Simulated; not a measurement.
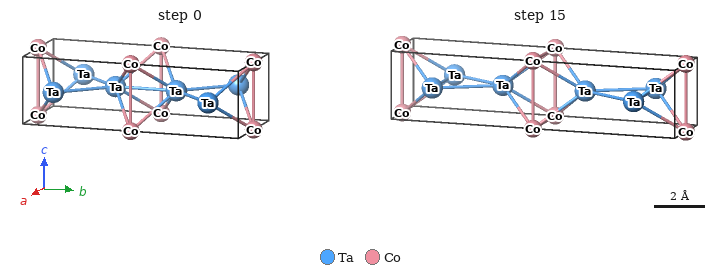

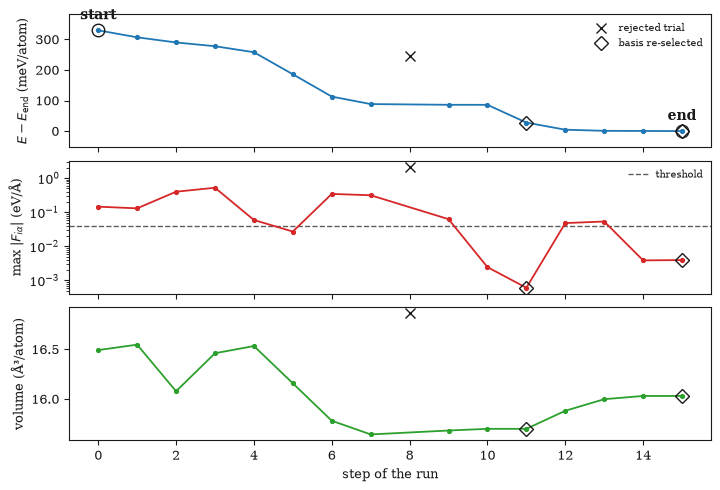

First and last geometry of a relaxation of crystalline Ta2Co (a generated structure, set up in Cmmm) (coarse preliminary run), with the history of the run. The picture is a ball-and-stick view of the conventional cell (2 times the calculation's cell), seen slightly off an axis. Lengths and directions refer to the drawn axes.

Theory: DFT PBE, scalar-relativistic, plane waves, PAW.

Input
```yaml
crystal:
  lattice:
    - [1.9267177729, -4.616563273, 0.0]
    - [1.9267177729, 4.616563273, 0.0]
    - [0.0, 0.0, 2.7812514916]
  atoms:
    - { symbol: Ta, position: [0.8589553459, 0.1410446541, 0.5] }
    - { symbol: Ta, position: [0.1410446541, 0.8589553459, 0.5] }
    - { symbol: Co, position: [0.5, 0.5, 0.0], spin: 1.08 }
basis:
  ecutwfc: 420
kpoints:
  mp_grid: { grid: [6, 6, 6] }
hamiltonian:
  xc: pbe
scf:
  occupations: { method: gaussian, width: 0.1 }
  lower_state_search: "off"
output:
  forces: true
  stress: true
  eigenvalues: true
  populations: true
magnetization:
  spin_polarized: true
relax:
  adjacent_minimum: "off"
  f_tol: 0.04
  max_steps: 70
  cell: { stress_tol: 0.4 }
```

Run as
```bash
dft run input.yaml --threads 4 --pin off --max-ram 8192MiB --backend cpu --events-out ev --progress --plain --runs-dir out
```

Question: Did the run converge, and what did it change?

Answer: It converged. The largest moves relative to the cell, 0.049 Å, are those of Ta1 and Ta2. Ta2 goes along −b. Co stays in place. The drawn cell changes as follows: a 3.853 → 2.816 Å (−26.9 %), b 9.233 → 12.155 Å (+31.6 %), c 2.781 → 2.810 Å (+1.0 %); the volume changes by −2.8 %. Some distances before and after: Co3–Co3 3.853 → 2.816 Å, Ta1–Ta1 3.853 → 2.816 Å, Ta1–Ta2 2.605 → 3.526 Å, Ta1–Ta2 (another image) 2.786 → 2.914 Å. Near contacts open: Ta1–Ta2 (2.60 → 3.53 Å). The space group stays Cmmm (No. 65). After 12 accepted moves (15 points after the start) the energy has fallen by 330 meV per atom. Largest force component: 0.15 eV/Å at the start, 0.004 eV/Å at the end. Pressure: −0.27 GPa at the start and −0.06 GPa at the end. The line search rejected the trial step at point 8 of the run, counted from 0. At 2 points the geometry stayed and the basis and grid were re-selected for the new cell (energy shift of 58.2 meV per atom at most each time). The program noted that the starting moments weren't kept. The run may lie on a higher electronic state than the lowest, so the end point isn't shown to be the ground-state structure. Cost: 50 s on 4 threads of Intel(R) Xeon(R) Gold 6455B (Sapphire Rapids) (shared host), peak memory 0.55 GiB.

Limits of the set-up: the k-point mesh may be coarse for a cell with partly filled bands.
